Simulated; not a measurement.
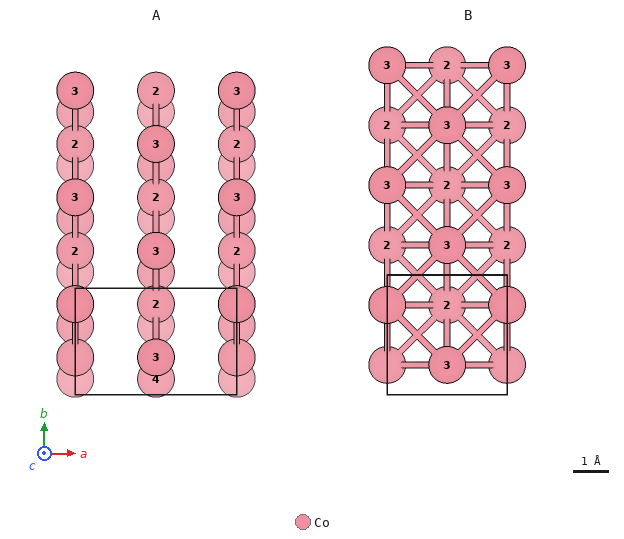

Two geometries of crystalline Co (built on the iodine_64 type) (coarse preliminary run), drawn at one scale. One is the start of a relaxation, the other its converged end. The picture is a ball-and-stick view of the conventional cell (2 times the calculation's cell), repeated 1 × 3 × 1 with one cell outlined, seen along the c axis. Lengths and directions refer to the drawn axes.

Theory: DFT PBEsol, scalar-relativistic, plane waves, PAW. Set-up: plane-wave cutoff 420 eV; k-point mesh 6 × 6 × 4; occupations gaussian; smearing width 0.1 eV; collinear spin; cell and atoms relaxed; force threshold 0.04 eV/Å; at most 70 steps.

### Which of the two is the end point?

Structure B is the relaxed one. Case: iodine type (Cmce, No. 64). After 10 accepted moves (12 points after the start) the energy has fallen by 1520 meV per atom. The largest force component goes from 7.4 to 0.00014 eV/Å. The pressure goes from 30.30 to 0.08 GPa. The SCF was repeated twice at an unchanged geometry on a basis and grid sized afresh for the cell, which shifted the energy by 12.4 meV per atom at most. The largest moves relative to the cell, 0.35 Å, are those of Co atoms. The drawn cell changes as follows: a 4.674 → 3.469 Å (−25.8 %), b 3.089 → 3.468 Å (+12.3 %), c 6.301 → 6.925 Å (+9.9 %); the volume changes by −8.5 %. Some distances before and after: Co–Co 1.742 → 2.450 Å, Co–Co 2.876 → 2.450 Å, Co–Co 2.832 → 2.451 Å, Co–Co 2.801 → 2.453 Å. Among the angles between lasting bonds that change: Co–Co–Co 105.2° → 89.9°, Co–Co–Co 167.0° → 180.0°, Co–Co–Co 169.5° → 180.0°. The space group (tolerance 0.01 Å) goes from Cmce (No. 64) to Fm-3m (No. 225). The run took about 2.8 core-minutes on a shared host.

Limits of the set-up: the k-point mesh may be coarse for a cell with partly filled bands.
